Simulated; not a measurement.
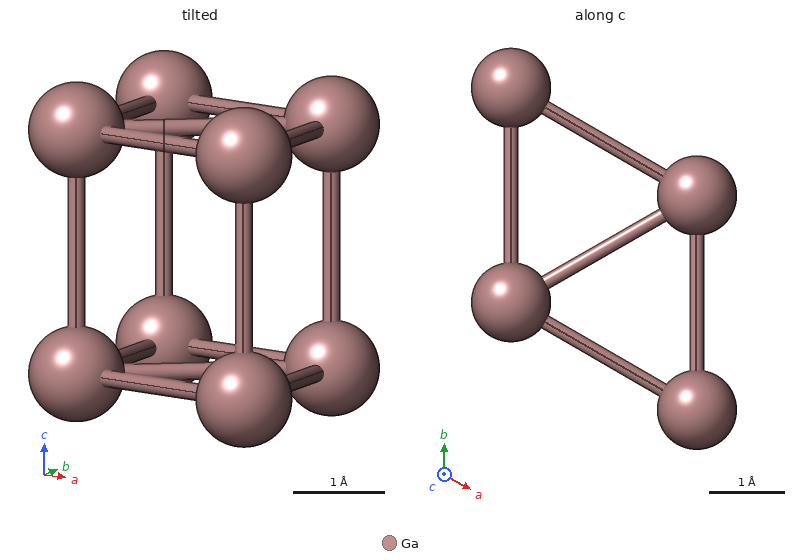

Crystal structure, ball-and-stick style, seen slightly off an axis and along the c axis. The unit cell is outlined; an atom on or near a face, edge or corner is repeated at each equivalent position.

Ga, a = 2.873 Å, b = 2.867 Å, c = 2.723 Å, α = 90.00°, β = 90.00°, γ = 120.07°. Strictly the space group is Cmmm (No. 65, within 0.01 Å). It is a distorted form of a primitive hexagonal structure, space group P6/mmm (No. 191) within 0.25 Å: simple hexagonal. Starting structure: a random cell made by a generator, so it need not be a real form of the element. Earlier steps of the study, as a rule a relaxation of our own, may have changed the cell and positions, so they can lie some per cent off the listed ones. A calculation with the program used it as input.

This one geometry was computed with an electronic-structure code (DFT, plane waves, PAW) at three levels of theory: LDA, PBE and r2SCAN.

Which level gives the highest pressure at this volume, and what does that say about its equilibrium volume?

Highest: PBE (0.0 GPa), which points to the largest equilibrium volume. Lowest, with the smallest volume: LDA (-5.1 GPa). Levels within 0.5 GPa of each other can't be told apart.

How does the band gap change with the level of theory?

All levels give a metal.

Collect the results in a table.

| level | cutoff (eV) | k-mesh of the run's cell | gap (eV) | pressure (GPa) |
| --- | --- | --- | --- | --- |
| LDA | 420 | 22×22×20 | metal | -5.1 |
| PBE | 420 | 22×22×20 | metal | 0.0 |
| r2SCAN | 500 | 22×22×20 | metal | -2.8 |

Gaps are taken on the k-mesh or band path of each run.

Wall times: PBE single point, 1.9 min; LDA single point, 1.9 min; r2SCAN single point, 3.4 min. They ran on one thread of Intel Xeon at 2.5 GHz (Skylake/Cascade Lake). Launch command: `dft run input.yaml --threads 1 --pin off --max-ram 2560MiB --backend cpu --events-out ev --progress --plain --runs-dir out`. Each time covers all that its run computed. The hosts were shared, so the times are rough. The program was a development build.
